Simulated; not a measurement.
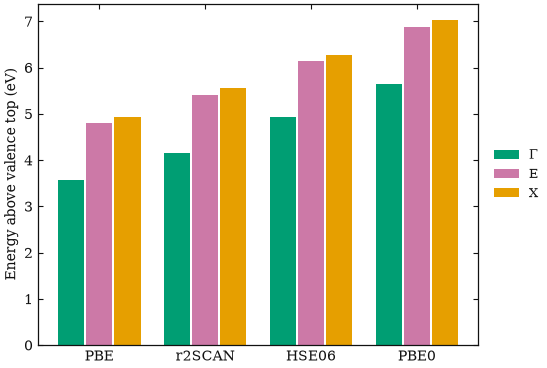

Lowest conduction level at each named k point, counted from the valence-band top at Γ, by several methods on one cell of Al₃GaN₄ (ordered alloy on wurtzite lattice), space group Pm, 8 atoms in the cell, relaxed with r2SCAN; a = 5.04 Å, b = 3.12 Å, c = 5.41 Å, α = 90.00°, β = 89.96°, γ = 90.00°. All runs are without spin-orbit coupling and carry no moments. In reduced coordinates of the cell that was run, E is (−0.5, −0.5, −0.5) and X is (−0.5, 0, 0). The cell is at 5 GPa in PBE.

Question: Does HSE06 shift these levels rigidly from PBE?

Answer: The shifts are +1.35 eV at Γ, +1.34 eV at E and +1.34 eV at X, and at points that aren't plotted +1.47 eV (Y), +1.29 eV (Z), +1.37 eV (D), +1.44 eV (C) and +1.42 eV (A): over the named points that both runs hold, a spread of 0.18 eV on a mean of 1.38 eV, so one shift describes them well.

Question: How do the methods rank at Γ?

Answer: From low to high: PBE 3.58, r2SCAN 4.15, HSE06 4.93, PBE0 5.65 eV.

Question: Do the methods agree on which of these conduction levels is lowest?

Answer: Yes: all put it at Γ.

| method | program | Γ (eV) | E (eV) | X (eV) |
| --- | --- | --- | --- | --- |
| PBE | unnamed code | 3.58 | 4.80 | 4.94 |
| r2SCAN | unnamed code | 4.15 | 5.41 | 5.55 |
| HSE06 | unnamed code | 4.93 | 6.14 | 6.28 |
| PBE0 | unnamed code | 5.65 | 6.87 | 7.03 |

Settings. PBE: built-in PAW set, 6×8×6 k mesh, 420 eV cutoff, Fermi-Dirac smearing of 0.02 eV. r2SCAN: built-in PAW set, 6×8×6 k mesh, 500 eV cutoff, fixed occupations. HSE06: built-in PAW set, 4×6×4 k mesh, 420 eV cutoff, fixed occupations. PBE0: built-in PAW set, 4×6×4 k mesh, 420 eV cutoff, fixed occupations.

The cell was built by a generator and needn't be a form met in nature. r2SCAN, HSE06 and PBE0: the PAW data sets were made with another functional. LDA, GGA and most meta-GGA functionals understate gaps. PBE0: the k mesh is thin for exact exchange. In reduced coordinates of the cell that was run, Y is (0, 0, −0.5), Z is (0, −0.5, 0), D is (0, −0.5, −0.5), C is (−0.5, 0, −0.5) and A is (−0.5, −0.5, 0).

Wall-clock times with 8 atoms in the input: PBE band structure, 8.6 s; r2SCAN single point, 14 s; HSE06 single point, 94 s; PBE0 single point, 1.8 min. They ran on 4 threads of Arm Neoverse V2. Launch command: `dft run input.yaml --threads 4 --pin off --max-ram 6451MiB --backend cpu --events-out ev --progress --plain --runs-dir out`. The times give a sense of scale, and aren't a controlled comparison. The hosts were shared with other jobs. The program was a development build.
